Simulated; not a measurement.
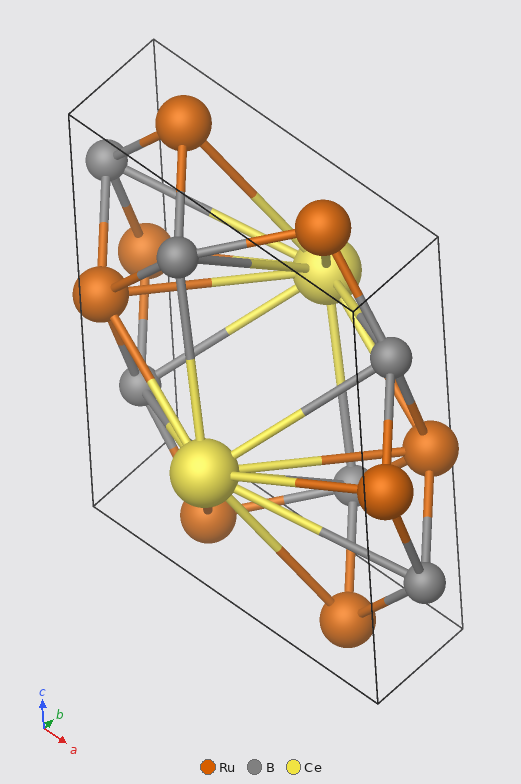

Shown here is a ball-and-stick view of the crystal, taken slightly off an axis. One simulation cell is framed, with atoms on its boundary repeated.

```
CELL_PARAMETERS angstrom
0.00000 4.68177 3.00454
0.00000 -4.68177 3.00454
5.31372 0.00000 -3.00454
ATOMIC_POSITIONS crystal
Ru 0.74566 0.49566 0.99132
Ru 0.00434 0.75434 0.50868
Ru 0.25434 0.50434 0.00868
Ru 0.99566 0.24566 0.49132
B 0.69700 0.80300 0.25000
B 0.05300 0.44700 0.25000
B 0.30300 0.19700 0.75000
B 0.94700 0.55300 0.75000
Ce 0.37500 0.12500 0.25000
Ce 0.62500 0.87500 0.75000
```

Run with DFT, PAW plane waves, PBE and these settings: a kinetic-energy cutoff of 420 eV, a 4×4×4 grid in reciprocal space, Fermi-Dirac smearing of 0.1 eV, no spin polarisation (a spin-restricted run, not always the ground state).

### State the Bader charges by element.

Ce +1.55 e; B -0.33 e; Ru -0.44 e.

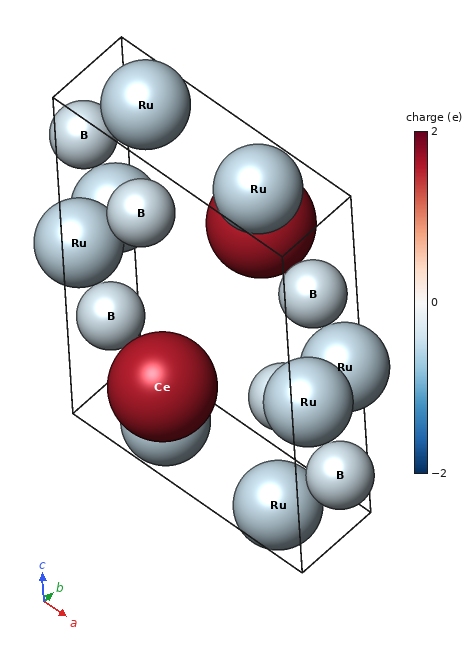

The atoms coloured by those charges.

Shown is a generated cell, made by putting these elements into a known structure type (the compound may or may not exist in this form), as it stood before any relaxation. The program was used for an electronic-structure calculation on it.

Time and hardware: the run behind this (10 atoms in its input) took 2.3 min of wall time on one thread (processor not recorded). The program was a development build.
